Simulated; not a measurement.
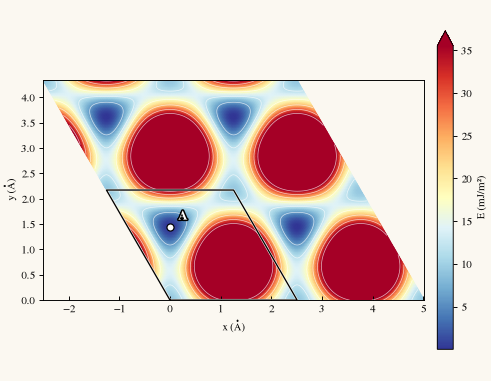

A bilayer of two BN sheets of the honeycomb type, the upper one turned by 180 degrees about the normal (4 atoms in the cell). 
- The upper layer of a bilayer is slid over the lower one; relaxed at each slide: nothing; the origin of the map has B3 above B1; the distance between the facing planes is held at 3.33 Å.
- Places are given modulo a cell vector. The map is drawn in real space over the plane of the slide.
- The scan uses a 6 × 6 grid; 10 points were computed and 26 follow by symmetry.
- Energies: mJ/m², counted from the lowest grid point.
- At a held distance the lowest stacking need not be the one that binds best once the distance relaxes.
- Method: DFT PBE+D3(BJ), scalar-relativistic, plane waves, PAW. Settings: cutoff 420 eV, k-mesh 12×12×1, gaussian smearing 0.05 eV, no spin polarisation.

Drawn: a smooth colour map with a few white contour lines, the outline of one cell of the 2 × 2 shown, one colour for all values above the top of the scale, the point A. Between grid points the surface is interpolated.

Find the lowest pass out of the well at A.

Answer. The easiest path leads from the well at (2/6, 4/6) of the cell vectors to the well at (0/6, 0/6) of the cell vectors, about 9.4 mJ/m² higher. Its highest point lies about 14 mJ/m² above the bottom of the first well on the interpolated surface, at about (0.13, 0.87) of the cell vectors. Seen from the upper well the barrier is about 4.9 mJ/m². This is the barrier on the constrained surface; relaxing the other coordinates would change it.

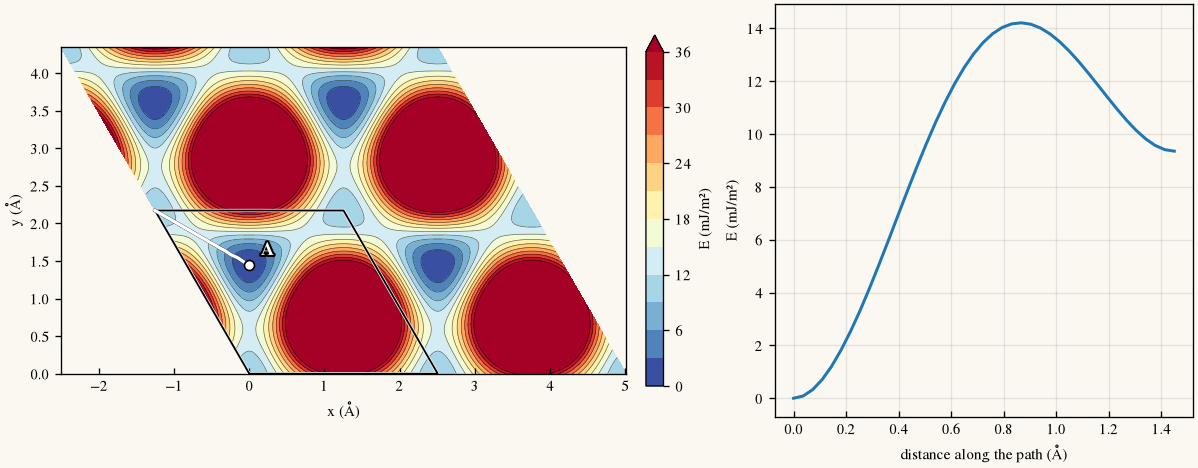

In the figure: filled contours, a line along the lowest path, the outline of one cell of the 2 × 2 shown, one colour for all values above the top of the scale, the energy along the path at the right. Between grid points the surface is interpolated.

PAW datasets: the set soft_1.

Cost: a run of the calculation behind this (4 atoms in its input) took 68 s of wall time on one thread of Arm Neoverse V2. The command was `dft run input.yaml --threads 1 --pin off --max-ram 3072MiB --backend cpu --events-out ev --progress --plain --runs-dir out`. The host was shared, and the program was a development build.
